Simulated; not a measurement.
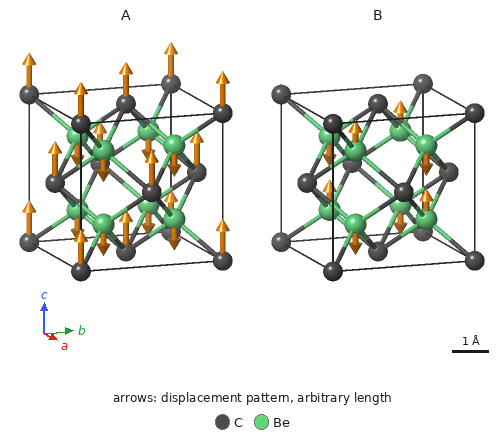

Modes of solid Be2C (a generated structure) at a fixed volume, space group Fm-3m (No. 225), at the zone centre (one member of each degenerate set). The orange arrows are the displacements of the atoms (eigenvector over the root of the mass), of arbitrary overall length and sign. The picture is a ball-and-stick view of the conventional cell (4 times the calculation's cell), seen slightly off an axis. Lengths and directions refer to the drawn axes.

Computed with DFT PBEsol, scalar-relativistic, plane waves, PAW.

Frequencies are those without the non-analytic (LO–TO) term.

Give the symmetry species and the selection rules of each.

Answer. A is T₁u, infrared-active by symmetry (654 cm⁻¹). B is T₂g, Raman-active by symmetry (708 cm⁻¹). The crystal has a centre of inversion, so no mode is both.

The PBEsol phonon run behind this took 64 s (wall time) on one thread (processor not recorded). The command was `dft run input.yaml --threads 1 --pin off --max-ram 1228MiB --backend cpu --events-out ev --progress --plain --runs-dir out`. The program was a development build.
